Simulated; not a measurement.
# armchair BAs nanoribbon (N = 8, H edges): bands under strain, part 2 of 3

What gap, if any, does the armchair BAs nanoribbon (N = 8, H edges) have, and how does it change under strain?

DFT PBE, plane waves, PAW; relaxation of a wire's period (the session's first sound run).

So far. Step 2 (Relaxing the period): The cell's length comes to 5.874 Å with spin left out.

## 3. The perfect wire

This step: DFT PBE, plane waves, PAW; bands of a perfect wire.

At the relaxed period the bands are computed along the axis; those that cross an energy going forward count the channels that a perfect wire would open there.

File input.yaml:

```yaml
crystal:
  lattice:
    - [21.48, 0.0, 0.0]
    - [0.0, 7.0, 0.0]
    - [0.0, 0.0, 5.8738134729]
  atoms:
    - { symbol: B, position: [0.223903579, 0.5, 0.999471897] }
    - { symbol: B, position: [0.381670516, 0.5, 0.001992595] }
    - { symbol: B, position: [0.539174707, 0.5, 0.002882805] }
    - { symbol: B, position: [0.696404502, 0.5, 0.003372816] }
    - { symbol: As, position: [0.227871184, 0.5, 0.324220878] }
    - { symbol: As, position: [0.382075588, 0.5, 0.335236423] }
    - { symbol: As, position: [0.539400209, 0.5, 0.33576036] }
    - { symbol: As, position: [0.697138611, 0.5, 0.337085131] }
    - { symbol: H, position: [0.824853444, 0.5, 0.402105333] }
    - { symbol: H, position: [0.167645586, 0.5, 0.454300332] }
    - { symbol: B, position: [0.303595498, 0.5, 0.503372816] }
    - { symbol: B, position: [0.460825293, 0.5, 0.502882805] }
    - { symbol: B, position: [0.618329484, 0.5, 0.501992595] }
    - { symbol: B, position: [0.776096421, 0.5, 0.499471897] }
    - { symbol: As, position: [0.302861389, 0.5, 0.837085131] }
    - { symbol: As, position: [0.460599791, 0.5, 0.83576036] }
    - { symbol: As, position: [0.617924412, 0.5, 0.835236423] }
    - { symbol: As, position: [0.772128816, 0.5, 0.824220878] }
    - { symbol: H, position: [0.175146556, 0.5, 0.902105333] }
    - { symbol: H, position: [0.832354414, 0.5, 0.954300332] }
kpoints:
  mp_grid: { grid: [1, 1, 14] }
  band_path: { path: ["Γ", Z], npoints: 90 }
scf:
  occupations: { method: fermi_dirac, width: 0.05 }
hamiltonian:
  xc: pbe
output:
  dos: { e_range: [-5, 4] }
  write_potential: true
  write_density: true
  volumetric_format: npy
```

Run with:

```console
$ dft run input.yaml --threads 4 --pin off --max-ram 16384MiB --backend cpu --events-out ev --progress --plain --runs-dir out
```

Numbers of over 12 decimals in the logs are rounded to 6 here.

What it wrote:

```text
[...]
Crystal: 20 atoms, lattice volume = 883.187 Å³
Basis set: ecut = 420 eV, 17231 PW (Γ)
Bands: 94, of which v1, the nominal top of the filled ones, is band 74 counted from 1 (73 counted from 0)
Symmetry: 4 space group operations
[...]
k-points: 8 of 14 (time reversal used)
[...]
SCF iter   1: F=—  HF=-40153.232998 eV  |F-HF|=—  |Δ(HF+E_count)|=         —  Δρ=1.67e-3  dr2=6.42e-2  ethr=1.77e-3  ⟨swp⟩=6.1  Hψ=2963  notcnv=0  defer=27
[...]
SCF iter   8: F=-40153.261554 eV  HF=-40153.261554 eV  |F-HF|=2.43e-8  |Δ(HF+E_count)|=   1.95e-6  Δρ=2.44e-6  dr2=6.85e-8  ethr=6.76e-11  ⟨swp⟩=12.9  Hψ=3403  notcnv=0
SCF 1 converged in 8 iterations: F = -40153.261554 eV  dr2 = 6.85e-8
[...]
NSCF: frozen V_eff on 91 k-points
WARN: The output density's exchange-correlation potential varies sharply where the density is thin. Do not read a vacuum level from v_tot or v_xc, or from such a field of the output density. On a cell that repeats whose density bears no net charge and no dipole along the vacuum's axis use v_es (v_loc + v_h of the components); under efield.dipole_correction with no amplitude use v_es + v_field, which holds any externa [...]
SCF converged after 8 iterations
Free energy (F): -40153.261554 eV
[...]
Internal energy: -40153.261522 eV  (E = F + TS)
E sigma→0 (E₀):  -40153.261538 eV
Entropy (-TS):   -0.000032 eV (-0.002 meV/atom)
Fermi energy:    -0.323628 eV
[...]
--- Band table (eV; the first three rows and the last of 8) ---
  k-point 0: bands = [... 70 lower, -1.5980, -1.4686, -1.1639, -0.7528, 0.1063, 0.4248, 0.6890, 0.9081, ... 16 higher]
  k-point 1: bands = [... 70 lower, -1.6985, -1.4786, -1.2762, -0.8683, 0.2180, 0.5525, 0.8158, 0.8983, ... 16 higher]
  k-point 2: bands = [... 70 lower, -1.9483, -1.5771, -1.4705, -1.1180, 0.4576, 0.8155, 0.9191, 1.1439, ... 16 higher]
  k-point 7: bands = [... 70 lower, -2.5109, -2.5109, -1.9007, -1.9007, 1.0421, 1.0421, 1.9553, 1.9553, ... 16 higher]
```

It took 3.6 min on 4 threads of Arm Neoverse V1, shared host; peak memory 4.3 GiB; 14 min of CPU time.

In the SCF lines HF is the Harris–Foulkes energy and dr2 the Hartree energy of the density residual, in eV; the loop may stop once dr2 is under the threshold and the program's other checks hold. Hψ counts applications of the Hamiltonian.

Numbers from this step:

| Property | Result |
| --- | --- |
| band gap | 0.8591 eV |

The electronic bands at the labelled points (eV, zero at the Fermi level; v1 is the highest filled band, c1 the lowest empty one):

```csv
point,v4,v3,v2,v1,c1,c2,c3,c4
Γ,-1.27,-1.14,-0.84,-0.43,0.43,0.75,1.01,1.23
Z,-2.19,-2.19,-1.58,-1.58,1.37,1.37,2.28,2.28
```

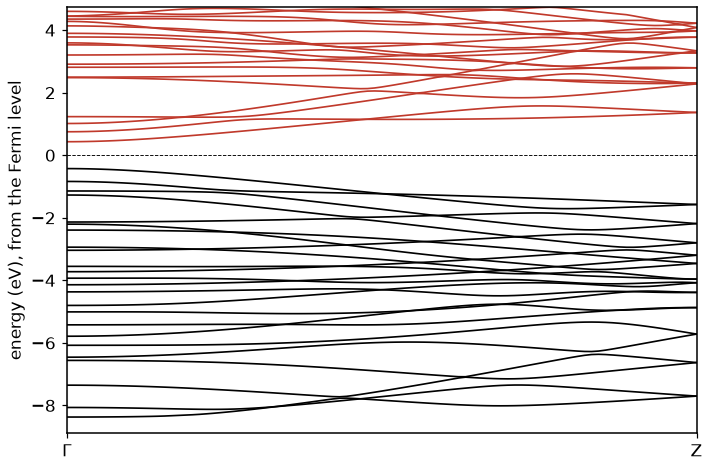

Electronic bands along the path; lines of filled and empty bands in two colours.

The gap is 0.859 eV, with spin left out.

The path shows a direct gap of 0.86 eV (valence top at Γ, conduction bottom at Γ).

## 4. At a strained period, period over the relaxed period 0.96, k-mesh 1×1×11

This step: DFT PBE, plane waves, PAW; relaxation at a fixed period.

The period is set to 0.96 times the relaxed one and the atoms relax within it: strain changes bond lengths and angles, which shifts the bands against each other. Against the first PBE run of this kind, the mesh along the wire has 11 points against 14.

The cell differs from the one that the last finished run ended in (c 5.874 → 5.639 Å).

input.yaml, as its differences from that of step 3:

```diff
@@ -4,3 +4,3 @@
     - [0.0, 7.0, 0.0]
-    - [0.0, 0.0, 5.8738134729]
+    - [0.0, 0.0, 5.638860934]
   atoms:
@@ -27,3 +27,3 @@
 kpoints:
-  mp_grid: { grid: [1, 1, 14] }
+  mp_grid: { grid: [1, 1, 11] }
   band_path: { path: ["Γ", Z], npoints: 90 }
@@ -33,6 +33,6 @@
   xc: pbe
+relax:
+  max_steps: 40
+  f_tol: 0.02
 output:
-  dos: { e_range: [-5, 4] }
-  write_potential: true
-  write_density: true
-  volumetric_format: npy
+  stress: true
```

What it wrote:

```text
Warning: output.stress: scf.convergence.dr2_threshold = 1e-7 eV (the SCF's general default) is looser than the 2e-9 eV advised for a printed stress (1e-10 eV for each atom of the cell: 20). What an SCF threshold leaves in a stress goes as its square root, and in the free energy as the threshold itself, and one threshold admits the most on a small cell: [figures from the program's tests cut] Every solve of this run an [...]
[...]
Crystal: 20 atoms, lattice volume = 847.859 Å³
Basis set: ecut = 420 eV, 16547 PW (Γ), exchange–correlation on 288×96×80 points (8 copies of the dense FFT grid, shifted against one another)
Bands: 94, of which v1, the nominal top of the filled ones, is band 74 counted from 1 (73 counted from 0)
Symmetry: 4 space group operations
[...]
k-points: 6 of 11 (time reversal used)
[...]
SCF iter   1: F=—  HF=-40152.636798 eV  |F-HF|=—  |Δ(HF+E_count)|=         —  Δρ=1.74e-3  dr2=9.76e-2  ethr=1.77e-3  ⟨swp⟩=6.0  Hψ=2211  notcnv=0  defer=20
[...]
SCF iter   7: F=-40152.660000 eV  HF=-40152.659997 eV  |F-HF|=2.13e-6  |Δ(HF+E_count)|=   1.16e-5  Δρ=9.19e-6  dr2=8.79e-7  ethr=6.76e-9  ⟨swp⟩=4.3  Hψ=1690  notcnv=0
SCF 1 converged in 7 iterations: F = -40152.660000 eV  dr2 = 8.79e-7
[...]
relax step   1: F+E_penalty+E_count = -40152.65999951 eV  Δ(F+E_penalty+E_count) = +0.000e0 eV  max|allowed force component| = 9.560e-1 eV/Å  Δτ_max = 0.0000 Å  (7 SCF iters, dr2 threshold 1.00e-5 eV, accepted)
[...]
SCF iter   6: F=-40152.831113 eV  HF=-40152.831116 eV  |F-HF|=2.94e-6  |Δ(HF+E_count)|=   1.02e-5  Δρ=3.10e-5  dr2=1.17e-5  ethr=3.86e-8  ⟨swp⟩=4.5  Hψ=1689  notcnv=0
SCF 2 converged in 6 iterations: F = -40152.831113 eV  dr2 = 1.17e-5
[...]
relax step   2: F+E_penalty+E_count = -40152.83111271 eV  Δ(F+E_penalty+E_count) = -1.711e-1 eV  max|allowed force component| = 3.817e-1 eV/Å  Δτ_max = 0.0873 Å  (6 SCF iters, dr2 threshold 5.71e-5 eV, accepted)
SCF iter   1: F=—  HF=-40152.868624 eV  |F-HF|=—  |Δ(HF+E_count)|=         —  Δρ=2.35e-3  dr2=4.02e-2  ethr=2.60e-4  ⟨swp⟩=3.5  Hψ=981  notcnv=0  defer=77
[...]
SCF iter   6: F=-40152.859795 eV  HF=-40152.859795 eV  |F-HF|=4.56e-7  |Δ(HF+E_count)|=   2.68e-6  Δρ=1.66e-5  dr2=3.42e-6  ethr=6.15e-9  ⟨swp⟩=5.0  Hψ=1742  notcnv=0
SCF 3 converged in 6 iterations: F = -40152.859795 eV  dr2 = 3.42e-6
relax step   3: F+E_penalty+E_count = -40152.85979456 eV  Δ(F+E_penalty+E_count) = -2.868e-2 eV  max|allowed force component| = 3.545e-2 eV/Å  Δτ_max = 0.0476 Å  (6 SCF iters, dr2 threshold 9.10e-6 eV, accepted)
SCF iter   1: F=—  HF=-40152.859993 eV  |F-HF|=—  |Δ(HF+E_count)|=         —  Δρ=1.53e-4  dr2=1.33e-4  ethr=1.20e-6  ⟨swp⟩=2.0  Hψ=948  notcnv=0  defer=77
[...]
SCF iter   5: F=-40152.859989 eV  HF=-40152.859989 eV  |F-HF|=2.42e-8  |Δ(HF+E_count)|=   8.80e-8  Δρ=2.87e-6  dr2=8.20e-8  ethr=6.76e-11  ⟨swp⟩=3.0  Hψ=1832  notcnv=0
SCF 4 converged in 5 iterations: F = -40152.859989 eV  dr2 = 8.20e-8
relax step   4: F+E_penalty+E_count = -40152.85998902 eV  Δ(F+E_penalty+E_count) = -1.945e-4 eV  max|allowed force component| = 8.250e-3 eV/Å  Δτ_max = 0.0027 Å  (5 SCF iters, accepted)
[...]
the band table was solved once a step of the walk had ended and its energy, with any forces and stress, was formed, with the checks that follow a solve (3131 applications of the Hamiltonian). They found nothing against the state; the energy, forces and stress were not computed again (output.eigenvalues in the input reference)
[...]
SCF converged after 5 iterations
Free energy (F): -40152.859989 eV
[...]
Internal energy: -40152.859963 eV  (E = F + TS)
E sigma→0 (E₀):  -40152.859976 eV
Entropy (-TS):   -0.000026 eV (-0.001 meV/atom)
Fermi energy:    -0.114523 eV
[...]
--- Forces (eV/Å), atoms counted from 1 ---
  atom   1  B     -0.00825006    -0.00000000    -0.00811084
  atom   2  B     -0.00196768     0.00000000     0.00029128
  atom   3  B     -0.00139103    -0.00000000     0.00174128
  atom   4  B     -0.00010519     0.00000000     0.00034323
  atom   5  As    -0.00120837     0.00000000     0.00039169
  atom   6  As    -0.00001402     0.00000000     0.00055334
  atom   7  As    -0.00048949    -0.00000000     0.00015261
  atom   8  As     0.00013093    -0.00000000     0.00240781
  atom   9  H     -0.00756820     0.00000000     0.00384517
  atom  10  H      0.00429970    -0.00000000    -0.00158595
  atom  11  B      0.00010519     0.00000000     0.00034323
  atom  12  B      0.00139103    -0.00000000     0.00174128
  atom  13  B      0.00196768     0.00000000     0.00029128
  atom  14  B      0.00825006     0.00000000    -0.00811084
  atom  15  As    -0.00013093     0.00000000     0.00240781
  atom  16  As     0.00048949     0.00000000     0.00015261
  atom  17  As     0.00001402     0.00000000     0.00055334
  atom  18  As     0.00120837    -0.00000000     0.00039169
  atom  19  H      0.00756820    -0.00000000     0.00384517
  atom  20  H     -0.00429970    -0.00000000    -0.00158595
  max |Σ_I F_I| component: 5.92e-5 eV/Å
--- Stress (GPa, compression-positive) ---
       -0.008589      -0.000000      -0.000000
       -0.000000       0.398378       0.000000
       -0.000000       0.000000       3.722512
  P = ⅓ Tr σ = 1.3708 GPa (13.708 kbar)
--- Band table (eV; the first three rows and the last of 6) ---
  k-point 0: bands = [... 70 lower, -1.4127, -1.2450, -0.8319, -0.5606, 0.3327, 0.6329, 0.9751, 1.1903, ... 16 higher]
  k-point 1: bands = [... 70 lower, -1.4296, -1.4203, -1.0405, -0.7341, 0.4886, 0.8539, 1.1587, 1.2002, ... 16 higher]
  k-point 2: bands = [... 70 lower, -1.8414, -1.4996, -1.4163, -1.0862, 0.7956, 1.0577, 1.3482, 1.7293, ... 16 higher]
  k-point 5: bands = [... 70 lower, -2.5426, -2.2407, -1.8923, -1.7351, 1.0866, 1.2635, 1.9074, 2.2845, ... 16 higher]
--- Relaxed structure (4 steps of the walk, 4 accepted, 0 SCFs on fresh bases) ---
  F+E_penalty+E_count = -40152.85998902 eV   max|allowed force component| = 8.250e-3 eV/Å
  atoms:
    - { symbol: B, position: [0.219531, 0.500000, 0.993918] }
    - { symbol: B, position: [0.380181, 0.500000, -0.000780059] }
    - { symbol: B, position: [0.539674, 0.500000, 0.000162473] }
    - { symbol: B, position: [0.698919, 0.500000, -1.7521471084722552e-5] }
    - { symbol: As, position: [0.223445, 0.500000, 0.328273] }
    - { symbol: As, position: [0.380588, 0.500000, 0.338097] }
    - { symbol: As, position: [0.539959, 0.500000, 0.338271] }
    - { symbol: As, position: [0.699620, 0.500000, 0.340243] }
    - { symbol: H, position: [0.827761, 0.500000, 0.383357] }
    - { symbol: H, position: [0.165174, 0.500000, 0.474906] }
    - { symbol: B, position: [0.301081, 0.500000, 0.499982] }
    - { symbol: B, position: [0.460326, 0.500000, 0.500162] }
    - { symbol: B, position: [0.619819, 0.500000, 0.499220] }
    - { symbol: B, position: [0.780469, 0.500000, 0.493918] }
    - { symbol: As, position: [0.300380, 0.500000, 0.840243] }
    - { symbol: As, position: [0.460041, 0.500000, 0.838271] }
    - { symbol: As, position: [0.619412, 0.500000, 0.838097] }
    - { symbol: As, position: [0.776555, 0.500000, 0.828273] }
    - { symbol: H, position: [0.172239, 0.500000, 0.883357] }
    - { symbol: H, position: [0.834826, 0.500000, 0.974906] }
```

The job ended after 3.7 min (4 threads; peak memory 4.3 GiB; 15 min of CPU time).

Relaxation path:

```csv
step,energy less that of the first step (eV),largest force component (eV/Å)
1,0.0000,0.9560
2,-0.1711,0.3817
3,-0.1998,0.0355
4,-0.2000,0.0083
```

The run keeps the 4 symmetry operations that it works with, so distortions that break them were not tested.

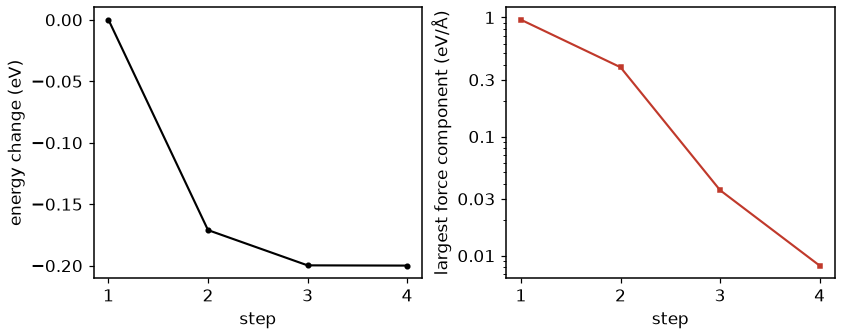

Energy and largest force along the relaxation.

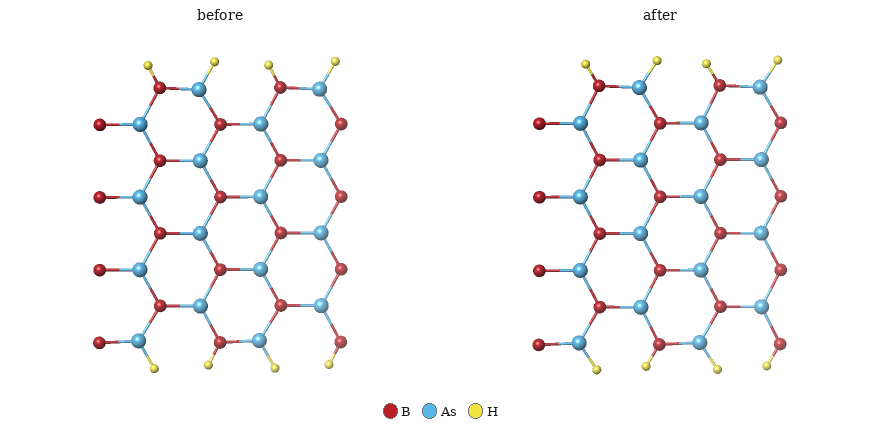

Before and after, at one scale.

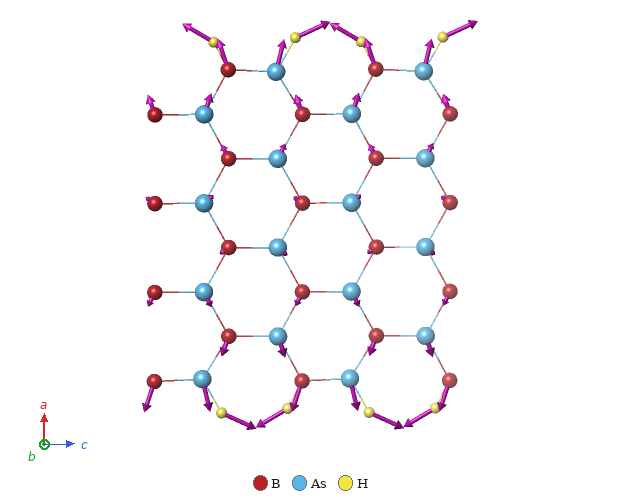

Displacements in the relaxation, exaggerated; the longest in the cell stands for 0.13 Å. 1×1×2 cells are drawn. Some periodic images of atoms are drawn too.

The atoms that moved most (Å):

```csv
atom,dx,dy,dz,length
H20,0.053,0.000,0.116,0.128
H10,-0.053,0.000,0.116,0.128
H9,0.062,0.000,-0.106,0.123
H19,-0.062,0.000,-0.106,0.123
B1,-0.094,0.000,-0.031,0.099
B14,0.094,0.000,-0.031,0.099
As18,0.095,0.000,0.023,0.098
As5,-0.095,0.000,0.023,0.098
```

The relaxed structure:

```xyz
20
Lattice="21.4800 0.0000 0.0000 0.0000 7.0000 0.0000 0.0000 0.0000 5.6389" Properties=species:S:1:pos:R:3
B     4.7155    3.5000    5.6046
B     8.1663    3.5000   -0.0044
B    11.5922    3.5000    0.0009
B    15.0128    3.5000   -0.0001
As    4.7996    3.5000    1.8511
As    8.1750    3.5000    1.9065
As   11.5983    3.5000    1.9075
As   15.0278    3.5000    1.9186
H    17.7803    3.5000    2.1617
H     3.5479    3.5000    2.6779
B     6.4672    3.5000    2.8193
B     9.8878    3.5000    2.8203
B    13.3137    3.5000    2.8150
B    16.7645    3.5000    2.7851
As    6.4522    3.5000    4.7380
As    9.8817    3.5000    4.7269
As   13.3050    3.5000    4.7259
As   16.6804    3.5000    4.6705
H     3.6997    3.5000    4.9811
H    17.9321    3.5000    5.4974
```

This step gave:

```
band gap : 0.8932 eV
```

The electronic bands at the labelled points (eV, zero at the Fermi level; v1 is the highest filled band, c1 the lowest empty one):

```csv
point,v4,v3,v2,v1,c1,c2,c3,c4
Γ,-1.30,-1.13,-0.72,-0.45,0.45,0.75,1.09,1.30
Z,-2.28,-2.28,-1.70,-1.70,1.28,1.28,2.21,2.21
```

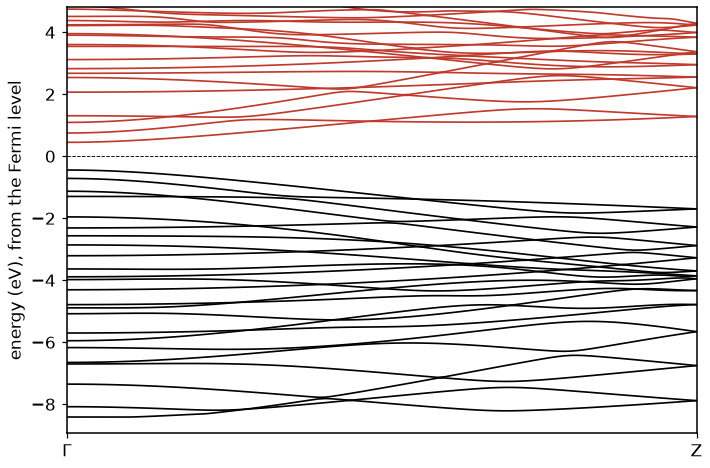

Electronic bands along the path; lines of filled and empty bands in two colours.

The gap is 0.893 eV, against 0.859 eV under PBE at the relaxed period.

## 5. At a strained period, period over the relaxed period 0.98, k-mesh 1×1×11

The period is set to 0.98 times the relaxed one and the atoms relax within it: strain changes bond lengths and angles, which shifts the bands against each other. Against the first PBE run of this kind, the mesh along the wire has 11 points against 14.

The cell differs from the one that the last finished run ended in (c 5.639 → 5.756 Å).

input.yaml, as its differences from that of step 4:

```diff
@@ -4,3 +4,3 @@
     - [0.0, 7.0, 0.0]
-    - [0.0, 0.0, 5.638860934]
+    - [0.0, 0.0, 5.7563372034]
   atoms:
```

What it wrote:

```text
[...]
Crystal: 20 atoms, lattice volume = 865.523 Å³
Basis set: ecut = 420 eV, 16915 PW (Γ), exchange–correlation on 288×96×80 points (8 copies of the dense FFT grid, shifted against one another)
Bands: 94, of which v1, the nominal top of the filled ones, is band 74 counted from 1 (73 counted from 0)
Symmetry: 4 space group operations
[...]
- { symbol: B, position: [0.619014, 0.500000, 0.500832] }
    - { symbol: B, position: [0.778197, 0.500000, 0.496586] }
    - { symbol: As, position: [0.301725, 0.500000, 0.838541] }
    - { symbol: As, position: [0.460340, 0.500000, 0.836993] }
    - { symbol: As, position: [0.618611, 0.500000, 0.836589] }
    - { symbol: As, position: [0.774229, 0.500000, 0.826079] }
    - { symbol: H, position: [0.173761, 0.500000, 0.892546] }
    - { symbol: H, position: [0.833474, 0.500000, 0.964573] }
[key lines of the parts left out:]
SCF converged after 3 iterations
Free energy (F): -40153.163179 eV
Fermi energy:    -0.222030 eV
P = ⅓ Tr σ = 0.7311 GPa (7.311 kbar)
```

Wall time 3.7 min (4 threads); peak memory 4.3 GiB; 15 min of CPU time.

Step by step:

```csv
step,energy less that of the first step (eV),largest force component (eV/Å)
1,0.0000,0.4117
2,-0.0387,0.1617
3,-0.0445,0.0185
4,-0.0445,0.0185
```

Forces are held to the 4 operations that the run works with; a distortion that breaks them can't arise in this run.

The atoms that moved most (Å):

```csv
atom,dx,dy,dz,length
H10,-0.024,0.000,0.059,0.064
H20,0.024,0.000,0.059,0.064
H9,0.030,0.000,-0.055,0.063
H19,-0.030,0.000,-0.055,0.063
B1,-0.045,0.000,-0.017,0.048
B14,0.045,0.000,-0.017,0.048
As5,-0.045,0.000,0.011,0.046
As18,0.045,0.000,0.011,0.046
```

The relaxed structure:

```xyz
20
Lattice="21.4800 0.0000 0.0000 0.0000 7.0000 0.0000 0.0000 0.0000 5.7563" Properties=species:S:1:pos:R:3
B     4.7643    3.5000    5.7367
B     8.1836    3.5000    0.0048
B    11.5865    3.5000    0.0102
B    14.9837    3.5000    0.0110
As    4.8496    3.5000    1.8770
As    8.1922    3.5000    1.9375
As   11.5919    3.5000    1.9398
As   14.9989    3.5000    1.9488
H    17.7476    3.5000    2.2596
H     3.5770    3.5000    2.6742
B     6.4963    3.5000    2.8892
B     9.8935    3.5000    2.8884
B    13.2964    3.5000    2.8830
B    16.7157    3.5000    2.8585
As    6.4811    3.5000    4.8269
As    9.8881    3.5000    4.8180
As   13.2878    3.5000    4.8157
As   16.6304    3.5000    4.7552
H     3.7324    3.5000    5.1378
H    17.9030    3.5000    5.5524
```

The gap is 0.869 eV, against 0.859 eV under PBE at the relaxed period.

(Continued in part 3 of 3.)

[Logs are printed without paths, hosts, clocks, repeated set-up lines and the standing remarks that a program may print on its own settings, such as how far it seeks lower states.]

[Hosts, paths, dates, database ids (printed as entryN), source tags and the programs' standing remarks are cut or masked in the printed files.]
